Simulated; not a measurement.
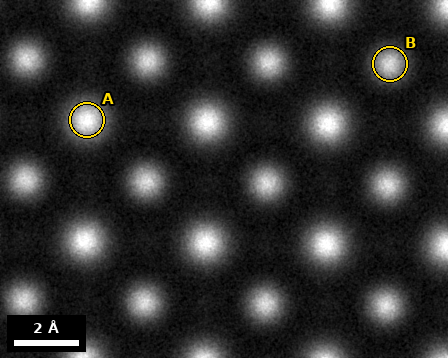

iDPC-like image of Sr2H6Os (Fm-3m, No. 225) along [001]. Simulated as the projected potential of neutral atoms (B = 0.3 Å²) blurred by a 0.60 Å probe, the thin-sample limit of integrated differential phase contrast. The display is stretched by a gamma of 0.8; percentages refer to the linear signal. Shot noise was added. Atomic positions: coordinates from a relaxation with DFT, PAW plane waves, pbesol; the starting structure was generated, so it need not be a known form of this composition.

```cif
data_structure
_symmetry_space_group_name_H-M 'P 1'
_symmetry_Int_Tables_number 1
_cell_length_a 7.5468
_cell_length_b 7.5468
_cell_length_c 7.5468
_cell_angle_alpha 90.000
_cell_angle_beta 90.000
_cell_angle_gamma 90.000
_cell_volume 429.82
loop_
_atom_site_label
_atom_site_type_symbol
_atom_site_fract_x
_atom_site_fract_y
_atom_site_fract_z
_atom_site_occupancy
Os1 Os 0.00000 0.00000 0.00000 1
Sr1 Sr 0.25000 0.75000 0.75000 1
Sr2 Sr 0.25000 0.25000 0.75000 1
H1 H 0.22861 0.00000 0.00000 1
H2 H 0.50000 0.72861 0.00000 1
H3 H 0.77139 0.00000 0.00000 1
H4 H 0.50000 0.27139 0.00000 1
H5 H 0.50000 0.00000 0.72861 1
H6 H 0.00000 0.00000 0.77139 1
Os2 Os 0.00000 0.50000 0.50000 1
Sr3 Sr 0.25000 0.25000 0.25000 1
Sr4 Sr 0.25000 0.75000 0.25000 1
H7 H 0.22861 0.50000 0.50000 1
H8 H 0.50000 0.22861 0.50000 1
H9 H 0.77139 0.50000 0.50000 1
H10 H 0.50000 0.77139 0.50000 1
H11 H 0.50000 0.50000 0.22861 1
H12 H 0.00000 0.50000 0.27139 1
Os3 Os 0.50000 0.00000 0.50000 1
Sr5 Sr 0.75000 0.75000 0.25000 1
Sr6 Sr 0.75000 0.25000 0.25000 1
H13 H 0.72861 0.00000 0.50000 1
H14 H 0.00000 0.72861 0.50000 1
H15 H 0.27139 0.00000 0.50000 1
H16 H 0.00000 0.27139 0.50000 1
H17 H 0.00000 0.00000 0.22861 1
H18 H 0.50000 0.00000 0.27139 1
Os4 Os 0.50000 0.50000 0.00000 1
Sr7 Sr 0.75000 0.25000 0.75000 1
Sr8 Sr 0.75000 0.75000 0.75000 1
H19 H 0.72861 0.50000 0.00000 1
H20 H 0.00000 0.22861 0.00000 1
H21 H 0.27139 0.50000 0.00000 1
H22 H 0.00000 0.77139 0.00000 1
H23 H 0.00000 0.50000 0.72861 1
H24 H 0.50000 0.50000 0.77139 1
```

### Name the elements in each circled column.

A: Sr (2 Sr per 7.55 Å along the beam; the brightest kind). B: Os + 2 H (1 Os and 2 H per 7.55 Å along the beam; about 80 % of the brightest peak). Brightness is counted from the darkest point of the image.

Cost: the run behind this (9 atoms in its input) needed 48 s of wall time on 2 threads of Arm Neoverse V1. The command was `dft run input.yaml --threads 2 --pin off --max-ram 3584MiB --backend cpu --events-out ev --progress --plain --runs-dir out`. The host was shared with other jobs. The program was a development build.
